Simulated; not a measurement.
## CaPd: band-structure calculation

CaPd (Pm-3m, 2 atoms in the cell), computed with DFT, LDA, all-electron LAPW, scalar-relativistic, no spin polarisation.

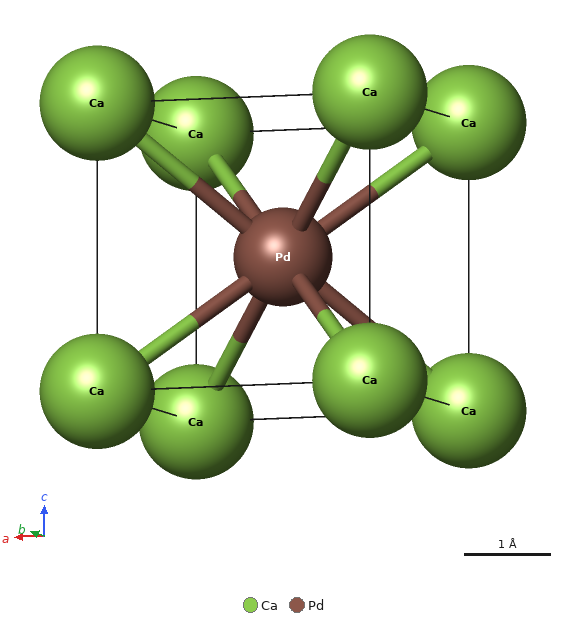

*The input geometry (ball-and-stick view of the cell of the calculation, seen at an oblique angle).*

Near neighbours in the crystal (not all of them lie inside the picture): Ca has 8 Pd at 2.95 Å; Pd has 8 Ca at 2.95 Å.

### Summary

- outcome: converged
- space group (tolerance 0.01 Å): Pm-3m (221)
- electrons in bands (core shells apart): 34
- free energy: −155650.1974 eV
- Fermi energy: 13.664 eV
- pressure: −0.01 GPa
- electronic character: metal
- largest force (length of the vector): under 0.001 eV/Å
- hardware: 1 thread of Intel Xeon (Sapphire Rapids), 64 GiB of memory available, shared host
- wall time: 16 s
- peak memory: 0.4 GiB

### The input
```yaml
crystal:
  lattice:
    - [3.4101710457, 0.0, 0.0]
    - [0.0, 3.4101710457, 0.0]
    - [0.0, 0.0, 3.4101710457]
  atoms:
    - { symbol: Ca, position: [0.0, 0.0, 0.0] }
    - { symbol: Pd, position: [0.5, 0.5, 0.5] }
kpoints:
  mp_grid: { grid: [11, 11, 11] }
  band_path:
    path:
      - [0.0, 0.0, 0.0]
      - [0.0, 0.5, 0.0]
      - [0.5, 0.5, 0.0]
      - [0.0, 0.0, 0.0]
      - [0.5, 0.5, 0.5]
      - [0.0, 0.5, 0.0]
      - [0.5, 0.5, 0.5]
      - [0.5, 0.5, 0.0]
    npoints: 14
scf:
  occupations: { method: fermi_dirac, width: 0.05 }
hamiltonian:
  xc: lda
  pseudopotentials: { kind: all_electron, lapw: { basis_error: 0.0005 } }
output:
  forces: true
  stress: true
  eigenvalues: true
  populations: true
  dos: { projected: true, de: 0.2, e_range: [-14, 8] }
```

Launched with:
```bash
dft run input.yaml --threads 1 --pin off --max-ram 2048MiB --backend cpu --events-out ev --progress --plain --runs-dir out
```

### What the program printed
```
Ca: projections on atomic orbitals take those of the free atom 1s2 2s2 2p6 3s2 3p6 4s2, of charge +0.00 (hamiltonian.pseudopotentials.projection_atoms)
Pd: projections on atomic orbitals take those of the free atom 1s2 2s2 2p6 3s2 3p6 3d10 4s2 4p6 4d10, of charge +0.00 (hamiltonian.pseudopotentials.projection_atoms)
LAPW: plane waves up to 7.454 Å⁻¹, error target 5.0e-4 eV per atom; small_component_spin mean_spin; Ca in spheres of 1.381 Å, 16 of its electrons in bands, Dirac shells []; Pd in spheres of 1.572 Å, 18 of its electrons in bands, Dirac shells [] (how accurate: hamiltonian.pseudopotentials.lapw.basis_error, Limitations)
Engine: dft, x86_64-unknown-linux-gnu
Pseudopotentials: kind: all_electron
Pseudopotential: Ca, LAPW, valence charge 16, lapw/all_electron/scalar/gaussian/Ca, Koelling and Harmon's equation, gaussian nucleus
Pseudopotential: Pd, LAPW, valence charge 18, lapw/all_electron/scalar/gaussian/Pd, Koelling and Harmon's equation, gaussian nucleus
Functional definition: SPW92
  exchange = slater_x
  correlation = pw_c
Crystal: 2 atoms, lattice volume = 39.658 Å³
Basis set: ecut = 211.6921246318456 eV, 257 PW (Γ), exchange–correlation at level 2
Bands: 21, of which v1, the nominal top of the filled ones, is band 17 counted from 1 (16 counted from 0)
Symmetry: 48 space group operations
Space group: Pm-3m (ITA 221), of the structure as read, at distance tolerance 3.4e-5 Å
k-points: 56 of 1331
Non-local potential: Ca, projectors of the file, none
Non-local potential: Pd, projectors of the file, none
Initial density: superposition of atomic densities (chi_scale 0.1, normalization cell, long waves kept (reshape's long-wave potential 0.00 eV rms))
Initial wavefunctions: plane waves of lowest kinetic energy (no species holds an atomic orbital)
Functional: x = slater, c = lda
iter 1 solved again at ethr=1.34e-2 eV; its pass at ethr=1.00e-1 eV (dr2=4.55e0 eV) is discarded
SCF iter   1: F=—  HF=-155653.541278 eV  |F-HF|=—  |Δ(HF+E_count)|=         —  Δρ=7.84e-2  dr2=4.55e0  ethr=1.34e-2  ⟨swp⟩=2.0  Hψ=7790  notcnv=0
preconditioner: auto → Kerker (q_TF=auto, 2.659 Å⁻¹)  [metal: Δε(μ)=0.092 eV  Ē_g=11.241 eV  σ=0.050 eV  W_gap=0.41  n_scr=18 (ndim 8)  ℏωp=25.0 eV  f_vac=0.000  D(μ)=0.33/eV (n_scr^D=0)]
SCF iter   2: F=—  HF=-155659.399269 eV  |F-HF|=—  |Δ(HF+E_count)|=    5.86e0  Δρ=5.50e-2  dr2=1.94e0  ethr=1.34e-2  ⟨swp⟩=3.0  Hψ=4103  notcnv=0
preconditioner: auto → Resta (q_TF=auto, 2.659 Å⁻¹)  ε∞=4.1  [insulator: Δε(μ)=0.206 eV  Ē_g=14.321 eV  σ=0.050 eV  W_gap=0.54  n_scr=18 (ndim 8)  ℏωp=25.0 eV  f_vac=0.000  D(μ)=0.47/eV (n_scr^D=0)  ε∞_Penn≈4.1]
SCF iter   3: F=—  HF=-155651.120135 eV  |F-HF|=—  |Δ(HF+E_count)|=    8.28e0  Δρ=2.61e-2  dr2=4.78e-1  ethr=5.71e-3  ⟨swp⟩=2.7  Hψ=3750  notcnv=0
iter 4 solved again at ethr=9.87e-5 eV; its pass at ethr=1.41e-3 eV (dr2=3.36e-2 eV) is discarded
SCF iter   4: F=—  HF=-155650.218036 eV  |F-HF|=—  |Δ(HF+E_count)|=   9.02e-1  Δρ=6.92e-3  dr2=3.35e-2  ethr=9.87e-5  ⟨swp⟩=2.0  Hψ=6312  notcnv=0
SCF iter   5: F=—  HF=-155650.201594 eV  |F-HF|=—  |Δ(HF+E_count)|=         —  Δρ=2.22e-3  dr2=3.42e-3  ethr=9.87e-5  ⟨swp⟩=2.1  Hψ=3843  notcnv=0
the basis was enlarged: its passes take 122.4 KiB over the memory plan, 1 of 1 planned eigensolver slots
SCF iter   6: F=—  HF=-155650.197810 eV  |F-HF|=—  |Δ(HF+E_count)|=   3.78e-3  Δρ=1.30e-3  dr2=1.20e-3  ethr=1.00e-5  ⟨swp⟩=2.0  Hψ=3649  notcnv=0
SCF iter   7: F=—  HF=-155650.197401 eV  |F-HF|=—  |Δ(HF+E_count)|=   4.09e-4  Δρ=2.22e-4  dr2=3.89e-5  ethr=3.52e-6  ⟨swp⟩=2.0  Hψ=3650  notcnv=0
SCF iter   8: F=—  HF=-155650.197407 eV  |F-HF|=—  |Δ(HF+E_count)|=   6.17e-6  Δρ=1.87e-4  dr2=2.98e-5  ethr=1.14e-7  ⟨swp⟩=2.0  Hψ=3648  notcnv=0
SCF iter   9: F=—  HF=-155650.197394 eV  |F-HF|=—  |Δ(HF+E_count)|=   1.35e-5  Δρ=1.09e-4  dr2=1.01e-5  ethr=8.75e-8  ⟨swp⟩=2.0  Hψ=3648  notcnv=0
SCF iter  10: F=-155650.197387 eV  HF=-155650.197387 eV  |F-HF|=1.11e-9  |Δ(HF+E_count)|=   6.78e-6  Δρ=5.03e-6  dr2=9.63e-9  ethr=2.96e-8  ⟨swp⟩=2.1  Hψ=3652  notcnv=0
SCF 1 converged in 10 iterations: F = -155650.197387 eV  dr2 = 9.63e-9
```

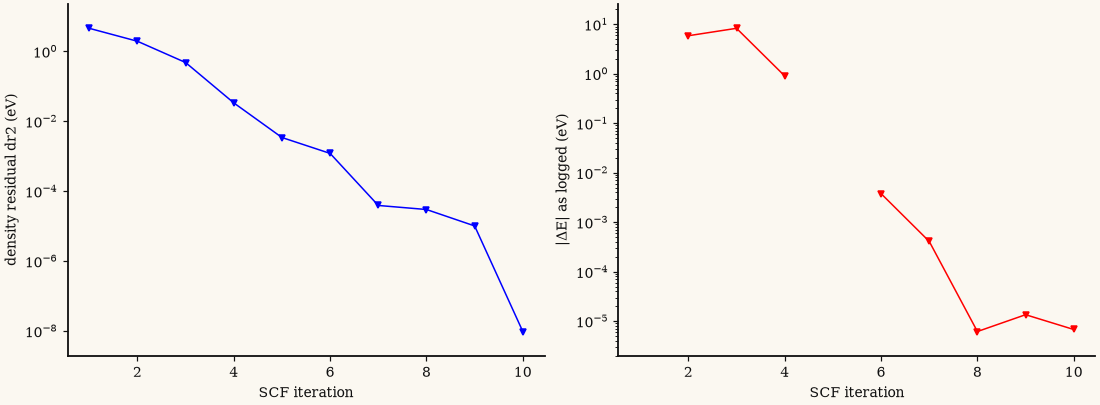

*Convergence of the self-consistent field: density residual dr2 and size of the energy change against the SCF iteration.*

The residual falls at every step.

```
NSCF: frozen V_eff on 99 k-points
SCF converged after 10 iterations
Free energy (F): -155650.197387 eV
Harris-Foulkes:  -155650.197387 eV  (|F-HF|=1.11e-9)
Internal energy: -155650.187035 eV  (E = F + TS)
E sigma→0 (E₀):  -155650.192211 eV
Entropy (-TS):   -0.010352 eV (-5.176 meV/atom)
Fermi energy:    13.663898 eV
--- Per-component energies (eV) ---
  E_band       = -2203.196022
  E_kinetic    = 161727.173013
  E_xc         = -4733.619335
  E_electrostatic = -312643.740714  (all electrons and nuclei)
  E_smearing   = -0.010352  (= −TS)
  E_closure    = 0.000000  (closes the sum)
  E_atoms      = -155641.594077  (free atoms, spherical and without spin; not in F)
  Σ components = -155650.197387   (vs F -155650.197387, Δ=0.00e0)
  Basis errors (estimates in eV, not in F): energy 1.5e-4 per atom: plane waves 1.2e-4 (6.4e-5 summed), levels above the bands 5.2e-41, relativity 3.2e-9, radial functions 2.8e-5, core shells 2.3e-7; eigenvalues (radial functions only) 5.0e-7; not estimated: angular momenta, meshes, grids; target (lapw.basis_error) 5.0e-4; muffin-tin radii Ca 1.381 Å, Pd 1.572 Å
--- Forces (eV/Å), atoms counted from 1 ---
  atom   1  Ca    -0.00000000     0.00000000     0.00000000
  atom   2  Pd    -0.00000000     0.00000000     0.00000000
  max |Σ_I F_I| component: 1.38e-30 eV/Å
--- Stress (GPa, compression-positive) ---
       -0.010785       0.000000       0.000000
        0.000000      -0.010785       0.000000
        0.000000       0.000000      -0.010785
  P = ⅓ Tr σ = -0.0108 GPa (-0.108 kbar)
--- Band table (eV; the first three rows and the last of 56) ---
  k-point 0: bands = ["-313.4689", "-313.4689", "-313.4689", "-70.3169", "-36.1257", "-36.1257", "-36.1257", "-26.2129", "-7.3749", "-7.3749", "-7.3749", "8.1581", "9.9252", "9.9252", "11.4783", "11.4783", "11.4783", "16.7330", "16.7330", "19.7181", "19.7181"]
  k-point 1: bands = ["-313.4689", "-313.4689", "-313.4689", "-70.3169", "-36.1272", "-36.1256", "-36.1256", "-26.2102", "-7.4043", "-7.3733", "-7.3733", "8.2967", "9.9602", "9.9967", "11.4570", "11.4570", "11.4913", "16.6654", "16.7102", "19.2645", "19.2645"]
  k-point 2: bands = ["-313.4689", "-313.4689", "-313.4689", "-70.3167", "-36.1314", "-36.1252", "-36.1252", "-26.2029", "-7.4820", "-7.3688", "-7.3688", "8.6942", "10.0573", "10.2003", "11.4008", "11.4008", "11.5266", "16.4805", "16.5068", "18.5314", "18.5314"]
  k-point 55: bands = ["-313.4689", "-313.4689", "-313.4689", "-70.3147", "-36.1408", "-36.1407", "-36.1407", "-26.1240", "-7.6309", "-7.6309", "-7.6304", "10.6109", "10.6519", "10.6519", "12.0610", "12.0610", "13.7569", "14.0959", "14.0959", "18.9079", "20.1621"]
--- Löwdin populations: 2 sites ---
  site symbol       q [e]
     0     Ca     19.2715
     1     Pd     45.7175
  spilling = 0.015317 (of n_electrons = 66.000000)
```

### File dos.tsv
```
# E-E_F[eV]	g_bin_mean(E)[states/eV]	N(E)
# format = dft-dos/2
# fermi_ev = 13.663898
# fermi_mp_grid = 11 11 11
# fermi_mp_shift = 0 0 0
# tetrahedron_fermi_ev = 13.652444
# g_bin_mean(E): the states in a bin one row spacing wide, centred on E, divided by that spacing. States that the method places at a single energy (under output.dos.method: tetrahedron, those of a tetrahedron whose four corners have one energy) are counted whole in the row whose bin holds that energy (on the edge of two bins, in the lower row). The sum of g_bin_mean over a run of rows, times the row spacing, is the number of states from half a spacing under the first of them to half a spacing over the last (a plain sum, not the trapezoid rule).
-14.000000	0.000000e0	2.200000e1
-13.800000	0.000000e0	2.200000e1
-13.600000	0.000000e0	2.200000e1
-13.400000	0.000000e0	2.200000e1
-13.200000	0.000000e0	2.200000e1
-13.000000	0.000000e0	2.200000e1
-12.800000	0.000000e0	2.200000e1
-12.600000	0.000000e0	2.200000e1
-12.400000	0.000000e0	2.200000e1
-12.200000	0.000000e0	2.200000e1
-12.000000	0.000000e0	2.200000e1
-11.800000	0.000000e0	2.200000e1
-11.600000	0.000000e0	2.200000e1
-11.400000	0.000000e0	2.200000e1
-11.200000	0.000000e0	2.200000e1
-11.000000	0.000000e0	2.200000e1
-10.800000	0.000000e0	2.200000e1
-10.600000	0.000000e0	2.200000e1
-10.400000	0.000000e0	2.200000e1
-10.200000	0.000000e0	2.200000e1
-10.000000	0.000000e0	2.200000e1
-9.800000	0.000000e0	2.200000e1
-9.600000	0.000000e0	2.200000e1
-9.400000	0.000000e0	2.200000e1
-9.200000	0.000000e0	2.200000e1
-9.000000	0.000000e0	2.200000e1
-8.800000	0.000000e0	2.200000e1
-8.600000	0.000000e0	2.200000e1
-8.400000	0.000000e0	2.200000e1
-8.200000	0.000000e0	2.200000e1
-8.000000	0.000000e0	2.200000e1
-7.800000	0.000000e0	2.200000e1
-7.600000	0.000000e0	2.200000e1
-7.400000	0.000000e0	2.200000e1
-7.200000	0.000000e0	2.200000e1
-7.000000	0.000000e0	2.200000e1
-6.800000	0.000000e0	2.200000e1
-6.600000	0.000000e0	2.200000e1
-6.400000	0.000000e0	2.200000e1
-6.200000	0.000000e0	2.200000e1
-6.000000	0.000000e0	2.200000e1
-5.800000	0.000000e0	2.200000e1
-5.600000	7.316186e-7	2.200000e1
-5.400000	3.144703e-2	2.200091e1
-5.200000	9.434581e-2	2.201514e1
-5.000000	1.374424e-1	2.203753e1
-4.800000	1.770730e-1	2.206953e1
-4.600000	2.175102e-1	2.210874e1
-4.400000	2.695561e-1	2.215682e1
-4.200000	3.466099e-1	2.221809e1
-4.000000	4.558858e-1	2.229621e1
-3.800000	6.891182e-1	2.240536e1
-3.600000	3.573424e0	2.275155e1
-3.400000	5.296089e0	2.371094e1
-3.200000	6.580747e0	2.502187e1
-3.000000	4.329927e0	2.594023e1
-2.800000	7.716485e0	2.714036e1
-2.600000	7.204926e0	2.872022e1
-2.400000	7.279908e0	3.011787e1
-2.200000	5.220103e0	3.141350e1
-2.000000	2.110951e0	3.215934e1
-1.800000	1.588925e0	3.251336e1
-1.600000	1.251984e0	3.284705e1
-1.400000	6.625624e-1	3.298064e1
-1.200000	6.724324e-1	3.311399e1
-1.000000	7.332804e-1	3.325271e1
-0.800000	8.239984e-1	3.340719e1
-0.600000	8.644389e-1	3.358124e1
-0.400000	6.905942e-1	3.374191e1
-0.200000	5.439894e-1	3.386108e1
0.000000	8.044729e-1	3.401904e1
0.200000	3.599338e-1	3.410824e1
0.400000	5.116339e-1	3.418872e1
0.600000	8.343794e-1	3.432143e1
0.800000	1.253741e0	3.453644e1
1.000000	1.220210e0	3.478419e1
1.200000	1.246684e0	3.503593e1
1.400000	1.224121e0	3.528096e1
1.600000	1.335688e0	3.554127e1
1.800000	1.056834e0	3.577767e1
2.000000	1.068875e0	3.598863e1
2.200000	1.270758e0	3.620937e1
2.400000	1.735882e0	3.651319e1
2.600000	2.666800e0	3.691862e1
2.800000	3.398416e0	3.762289e1
3.000000	4.478162e-1	3.798118e1
3.200000	5.038362e-1	3.800000e1
3.400000	2.172584e0	3.828537e1
3.600000	2.399591e0	3.879600e1
3.800000	1.908205e0	3.920602e1
4.000000	1.604593e0	3.955249e1
4.200000	2.069806e0	3.991337e1
4.400000	2.004499e0	4.034161e1
4.600000	1.510696e0	4.069579e1
4.800000	1.170700e0	4.095832e1
5.000000	1.024368e0	4.117326e1
5.200000	1.016477e0	4.137173e1
5.400000	1.019900e0	4.158156e1
5.600000	6.683603e-1	4.176075e1
5.800000	3.917279e-1	4.185566e1
6.000000	3.247445e-1	4.192953e1
6.200000	1.712035e-1	4.197869e1
6.400000	3.870890e-2	4.199635e1
6.600000	0.000000e0	4.200000e1
6.800000	0.000000e0	4.200000e1
7.000000	0.000000e0	4.200000e1
7.200000	0.000000e0	4.200000e1
7.400000	0.000000e0	4.200000e1
7.600000	0.000000e0	4.200000e1
7.800000	0.000000e0	4.200000e1
8.000000	0.000000e0	4.200000e1
```

### File populations.tsv
```
# site	symbol	l	j	q
# orbitals = lowdin
# n_electrons = 66.000000
# spilling = 0.015317
# projection_atom_Ca: 1s2 2s2 2p6 3s2 3p6 4s2
# projection_atom_Pd: 1s2 2s2 2p6 3s2 3p6 3d10 4s2 4p6 4d10
0	Ca	0_1S	-	1.999987
0	Ca	0_2S	-	1.999410
0	Ca	0_3S	-	1.986349
0	Ca	0_4S	-	1.293519
0	Ca	1_2P	-	5.999973
0	Ca	1_3P	-	5.992309
1	Pd	0_1S	-	1.999999
1	Pd	0_2S	-	1.999991
1	Pd	0_3S	-	1.999878
1	Pd	0_4S	-	1.998250
1	Pd	1_2P	-	5.999998
1	Pd	1_3P	-	5.999969
1	Pd	1_4P	-	5.997851
1	Pd	2_3D	-	9.999982
1	Pd	2_4D	-	9.721611
```

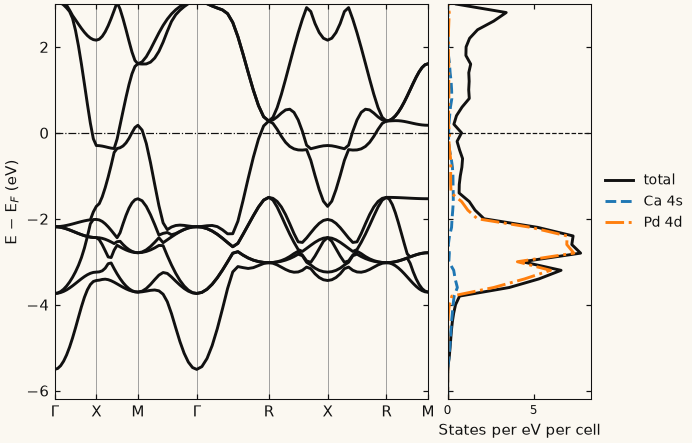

*Band structure along Γ–X–M–Γ–R–X–R–M and density of states (projected on atomic shells), with energies from the Fermi level.*

Bands cross the Fermi level: a metal at this level of theory.
